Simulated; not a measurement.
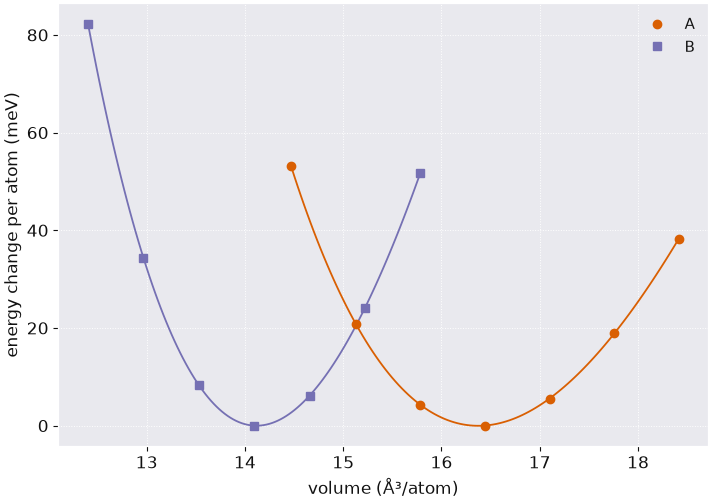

The figure compares two calculations of the energy against volume, each curve from its own zero. The first is for Si, space group Im-3m (No. 229).

The cell holds 1 atom.

How it was computed, with an electronic-structure code: plane-wave DFT, scalar-relativistic PAW made under PBE with cores redone for the functional, no dispersion; the given relaxed cell is scaled uniformly, energy at zero smearing counts from the unscaled cell, pressure at the given Fermi-Dirac smearing is positive in compression. Level: BLYP, no spin polarisation.

- wave cutoff: 420 eV
- smearing width: 0.1 eV
- k mesh: 16×16×16

In the second, the level changes from BLYP to LDA, each curve being scaled from that level's own relaxed cell.

Which of A and B is the second calculation, and what did the change do?

Answer. B. The equilibrium volume falls from 16.37 to 14.12 Å³/atom (−14 %) and the bulk modulus rises from 60.5 to 101.8 GPa (+68 %). As usual, the local density approximation binds more tightly than this gradient-corrected functional.

V0 and the bulk modulus come from third-order Birch–Murnaghan fits.

Cost: 14 timed runs behind this took 0.52 to 1.1 s of wall time each (median 0.77 s), on 2 threads of AMD EPYC 7R43 (Zen 3), where recorded. Some hosts were shared, and the program was a development build.
